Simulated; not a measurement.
**AlGa3As4: density, localisation and related maps**

```
CELL_PARAMETERS angstrom
-5.73973 5.73811 -0.00309
-5.73987 -0.00321 5.73989
0.00308 5.73811 5.73974
ATOMIC_POSITIONS crystal
Al 0.00067 0.00003 0.50026
Al 0.00071 0.50003 0.50023
Ga 0.00042 0.99843 0.00084
Ga 0.50093 0.99884 0.00054
Ga 0.00034 0.49848 0.00084
Ga 0.50099 0.49877 0.00054
Ga 0.50128 0.99846 0.49997
Ga 0.50127 0.49848 0.49996
As 0.87684 0.87388 0.37640
As 0.37486 0.87408 0.37585
As 0.87683 0.37389 0.37639
As 0.87624 0.87409 0.87445
As 0.37490 0.37406 0.37584
As 0.37594 0.87402 0.87549
As 0.87630 0.37404 0.87442
As 0.37588 0.37408 0.87549
```

Space group Cm (the run itself found P1); a generated structure, not necessarily the stable one.

These are results of DFT PBE, scalar-relativistic, plane waves, PAW, not measurements.

The density is the valence pseudo-density of a PAW calculation; it isn't the true density close to the nuclei.

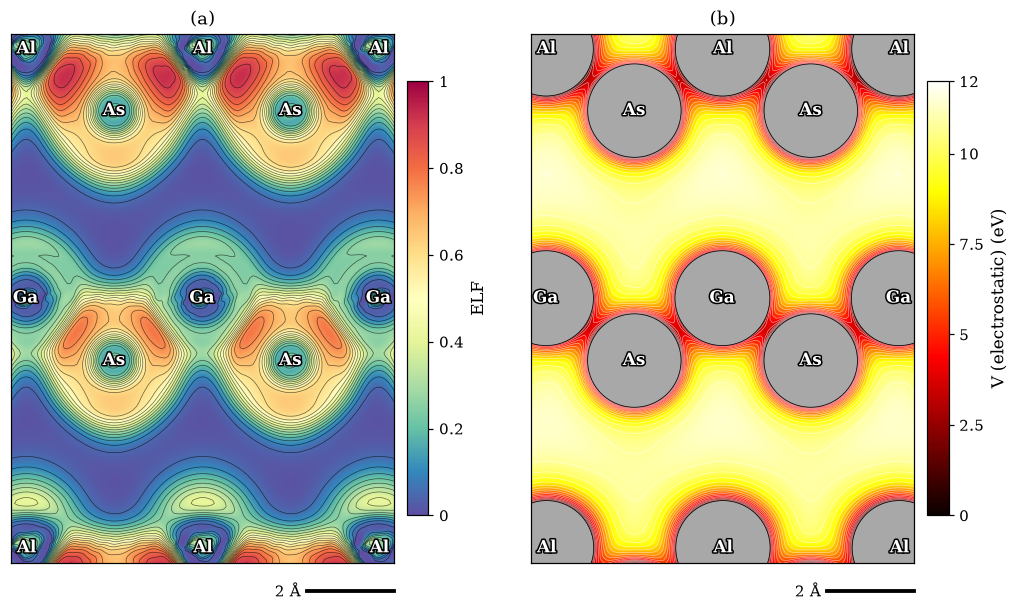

Figure 1. (a) ELF; (b) electrostatic potential energy of an electron on the (101̄) plane of the calculation cell. Grey discs cover the atomic cores in the potential map.

Interpret the plot.

Atoms in the plane: Al, Ga and As. Al–As (2.48 Å): the ELF peaks at about 0.95 between the atoms; a shared electron pair. Ga–As (2.48 Å): the ELF peaks at about 0.80 between the atoms (localised, covalent bonding). The features right at Ga lie inside the PAW spheres, where the map follows smoothed inner orbitals and isn't to be read closely. Outside the cores the potential energy rises away from the atoms and is highest about 2.5 Å from the nearest atoms; its zero is arbitrary.

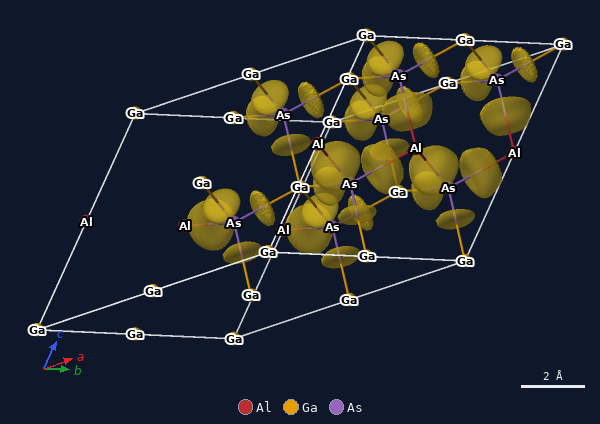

Figure 2. Isosurface of the electron localisation function at 0.7 (yellow), seen at an oblique angle. Core shells and regions of very low density are left out. Sticks mark near contacts.

What do the ELF domains correspond to?

At this value the surface marks out eight regions between bonded Al–As atoms (shared pairs) and 24 regions between bonded As–Ga atoms (shared pairs), counted in one cell of 16 atoms. Regions shared between cells count once.

Metal or insulator at this level of theory?

It is gapped, with a Kohn–Sham gap of 0.45 eV on the k-point mesh, an upper bound to the gap of this method.

Timing: the PBE single point behind this (16 atoms in its input) needed 2.7 min (wall time) on 4 threads of Arm Neoverse V1, with a peak memory of 2.3 GiB. Command: `dft run input.yaml --threads 4 --pin off --max-ram 9216MiB --backend cpu --events-out ev --progress --plain --runs-dir out`. The host was shared, so the time is rough. The program was a development build.
